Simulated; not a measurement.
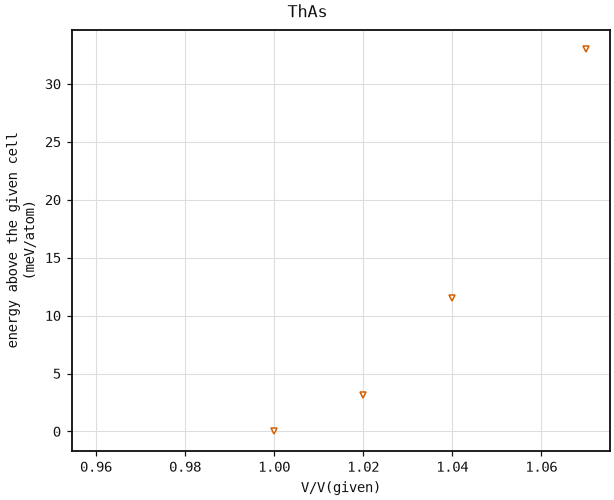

The picture above shows the energy above the given cell against V/V(given) for ThAs, space group F-43m (No. 216) (cell built by us, not taken from a database).

Cell as given: a = 4.684 Å, b = 4.684 Å, c = 4.684 Å, α = 60.00°, β = 60.00°, γ = 60.00°; 2 atoms.

How it was computed, with an electronic-structure code: plane-wave density functional theory, PAW datasets, Gaussian smearing 0.05 eV: equation of state, the given cell scaled in volume with shape and atoms relaxed at each volume (as far as symmetry leaves them free); third-order Birch-Murnaghan fit. Level: r2SCAN, no spin polarisation.

PAW set soft_2; wave cutoff 500 eV; k mesh 10×10×10; symmetry use detected.

V(given) is 36.32 Å³/atom.

The points at V/V(given) 0.96 and 0.98 are left out of the plot. What values does the calculation give there?

```tsv
V/V(given)	energy above the given cell (meV/atom)
0.96	11.83
0.98	2.68
```

Run times: 6 of the runs behind this (r2SCAN single point; inputs of 2 atoms) took 20 to 83 s of wall time each (median 24 s), on 2 threads (processor not recorded). The program was a development build.
